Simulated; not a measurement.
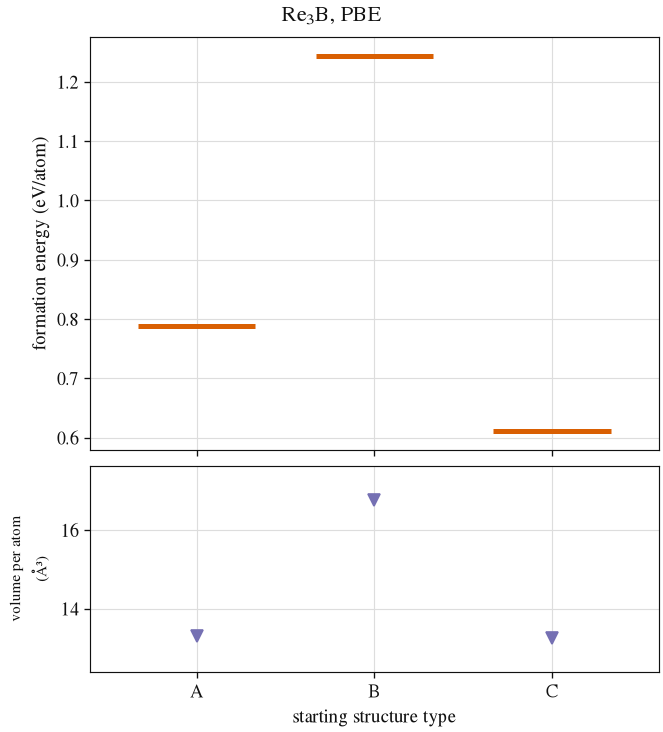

The figure shows the formation energy of each starting structure type, with the volume per atom below, for Re₃B. The labels are replaced by letters. In alphabetical order the cases are: Cu3Au (L1_2); ReO3 type; TiAl3 (D0_22).

Calculation: a formula put on the sites of a structure type, uncorrected energy per atom over the elements' standard states (H N O F Cl as gases), plane-wave PAW DFT, cell and atoms relaxed at 0 K and 0 GPa, spin start parallel or as listed, metals to 4 meV/atom. Level: PBE, no spin polarisation.

- wave cutoff: 420 eV

The names give the starting types; a cell can relax into another structure.

**Which letter stands for which starting structure type?**

A: Cu3Au (L1_2) (0.788 eV/atom); B: ReO3 type (1.244 eV/atom); C: TiAl3 (D0_22) (0.611 eV/atom).

Run times: 3 timed runs behind this (PBE cell relaxation; inputs of 4 atoms) took 14 s to 1.7 min of wall time each, on one thread of Intel Xeon 6975P-C (Granite Rapids). The hosts were shared, and the program was a development build.
